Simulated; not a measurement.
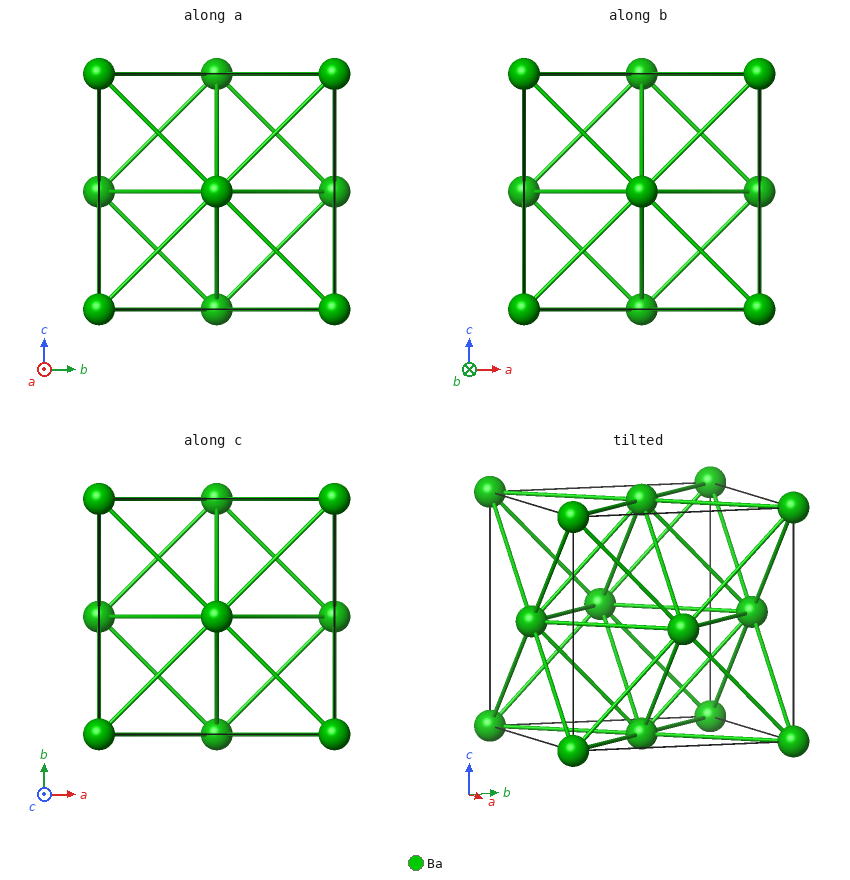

A ball-and-stick rendering, viewed along the a axis, along the b axis, along the c axis and slightly off an axis. One conventional unit cell is framed, with atoms on its boundary repeated.

Lattice parameters: a = 6.3248 Å, b = 6.3248 Å, c = 6.3248 Å, α = 90.000°, β = 90.000°, γ = 90.000°.

### Write down what is shown as a CIF with its space group and independent sites.

```cif
data_structure
_symmetry_space_group_name_H-M 'F m -3 m'
_symmetry_Int_Tables_number 225
_cell_length_a 6.3248
_cell_length_b 6.3248
_cell_length_c 6.3248
_cell_angle_alpha 90.000
_cell_angle_beta 90.000
_cell_angle_gamma 90.000
_cell_volume 253.01
loop_
_atom_site_label
_atom_site_type_symbol
_atom_site_symmetry_multiplicity
_atom_site_Wyckoff_symbol
_atom_site_fract_x
_atom_site_fract_y
_atom_site_fract_z
_atom_site_occupancy
Ba1 Ba 4 a 0.0000 0.0000 0.0000 1
```

The starting point was a structure type filled with this element by a generator (whether the element takes this form wasn't checked). The cell was then set to another volume. An electronic-structure calculation with the program was run on it.

Cost: the HSE06 single point behind this took 25 s of wall time on 4 threads (processor not recorded). The program was a development build.
